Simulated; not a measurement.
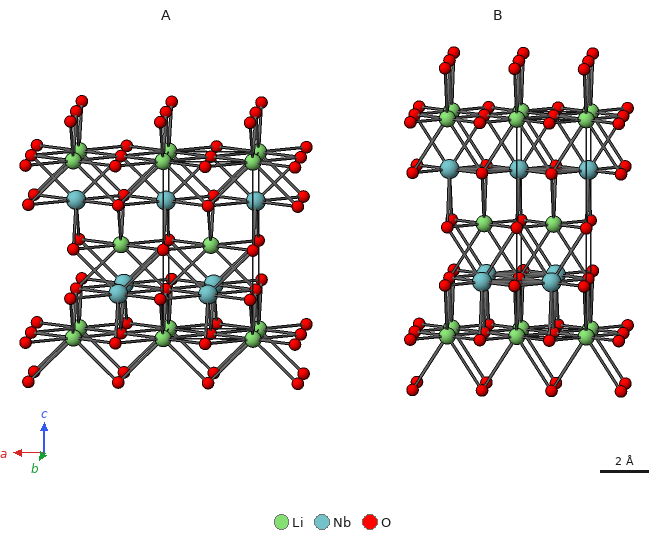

Two geometries of a crystal of LiNbO2 (a generated structure, set up in I-4m2) (coarse preliminary run), drawn at one scale. One is the start of a relaxation, the other its converged end. The picture is a ball-and-stick view of the conventional cell (2 times the calculation's cell), repeated 2 × 1 × 1 with one cell outlined, seen from a free direction. Lengths and directions refer to the drawn axes.

Theory: DFT PBE, scalar-relativistic, plane waves, PAW. Settings: plane-wave cutoff 420 eV; k-point mesh 6 × 6 × 6; occupations gaussian; smearing width 0.1 eV; collinear spin; cell and atoms relaxed; force threshold 0.04 eV/Å; at most 70 steps.

Q: Which geometry has the lower energy?

A: Structure B is the relaxed one. No atom moves by more than 0.005 Å relative to the cell. The drawn cell changes as follows: a = b 3.800 → 2.940 Å (−22.6 %), c 7.528 → 9.231 Å (+22.6 %); the volume changes by −26.6 %. Among the contacts that change: Nb–Nb 3.800 → 2.940 Å, Li–O 2.687 → 2.079 Å, Nb–O 2.687 → 2.079 Å, Li–Nb 2.674 → 2.736 Å. Bond angles that change, for instance: Nb–O–Nb 90.5° → 65.0°, Nb–O–Nb 119.7° → 135.3°. The space group stays I-4m2 (No. 119). The energy falls by 1252 meV per atom in 10 accepted moves (12 points after the start). All forces vanish by symmetry, so only the cell relaxes. Pressure: −24.86 GPa at the start and 0.21 GPa at the end. At 2 points the geometry stayed and the basis and grid were re-selected for the new cell (energy shift of 18.0 meV per atom at most each time).

Run time: the PBE cell relaxation behind this (4 atoms in its input) needed 1.8 min of wall time on one thread of Arm Neoverse V2, with a peak memory of 0.39 GiB. Command: `dft run input.yaml --threads 1 --pin off --max-ram 2560MiB --backend cpu --events-out ev --progress --plain --runs-dir out`. The host was shared with other jobs. The program was a development build.
